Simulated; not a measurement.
```xyz
12
Lattice="3.4697 0.0000 0.0000 0.0000 5.8137 0.0000 0.0000 0.0000 5.7463" Properties=species:S:1:pos:R:3 pbc="T T T"
Si    0.0000    4.3453    0.3340
Zr    1.7349    0.0000    2.7467
O     1.7349    4.1010    3.5408
O     1.7349    4.2692    0.9018
O     0.0000    0.0000    1.7031
O     0.0000    0.0000    5.1179
Si    0.0000    1.4684    0.3340
Si    1.7349    2.9068    2.4198
O     1.7349    1.7126    3.5408
O     1.7349    1.5445    0.9018
O     0.0000    2.9068    1.9366
O     0.0000    2.9068    5.2542
```

Space group Pmm2; a cell that goes back to a database of computed crystals (as listed there, or changed since), not necessarily the ambient phase; started from the tetragonal host prototype, which need not be the ambient phase.

The calculation used DFT, r2SCAN, plane waves, PAW.

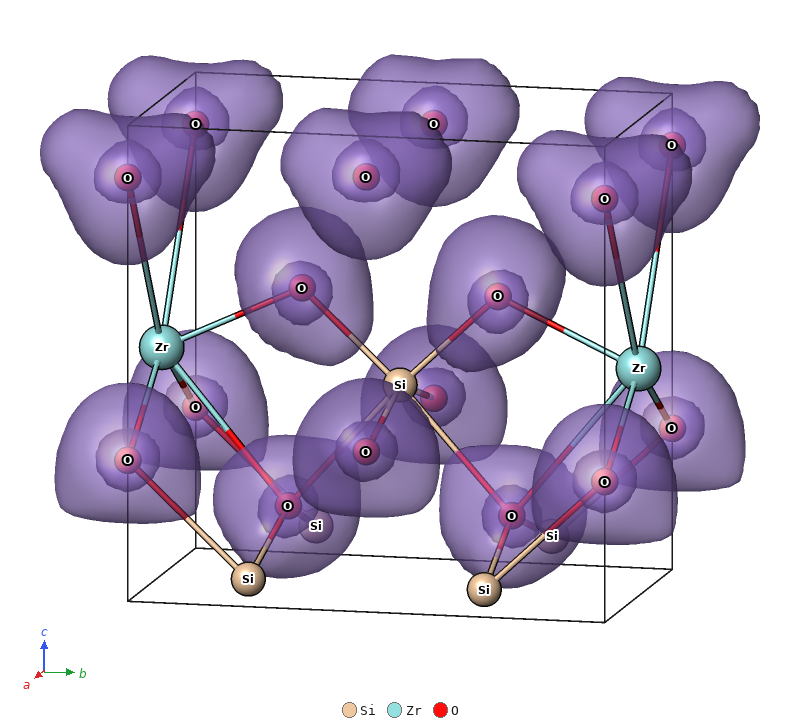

ZrSi$_{3}$O$_{8}$. Isosurface of the electron localisation function at 0.7 (purple), seen slightly off an axis. Only the valence region is drawn (cores and ρ < 0.01 e/Å³ removed). Sticks mark near contacts.

In a PAW calculation such maps are meaningful between the atoms, not at the nuclei.

**What do the ELF domains correspond to?**

The ELF exceeds this value in eight regions on O in which the atom's valence shell and bonds are merged, counted in one cell of 12 atoms. Regions shared between cells count once. Along the contacts the grid gives the following. Si–O (1.64 Å): the ELF peaks at about 0.85 between the atoms. Zr–O (1.89 Å): the ELF peaks at about 0.80 in the valence shell of O, 0.5 Å from its nucleus, and drops to about 0.30 between the two atoms.

**Does the calculation give a band gap?**

It is gapped, with a Kohn–Sham gap of 4.4 eV on the k-point mesh (the band edges may lie off the mesh, which would make the gap smaller).

The r2SCAN single point behind this (12 atoms in its input) took 10 s on one NVIDIA H100 GPU, with 2 threads of AMD EPYC 7R13 (Zen 3). The machine was shared, so the time is rough. The program was a development build.
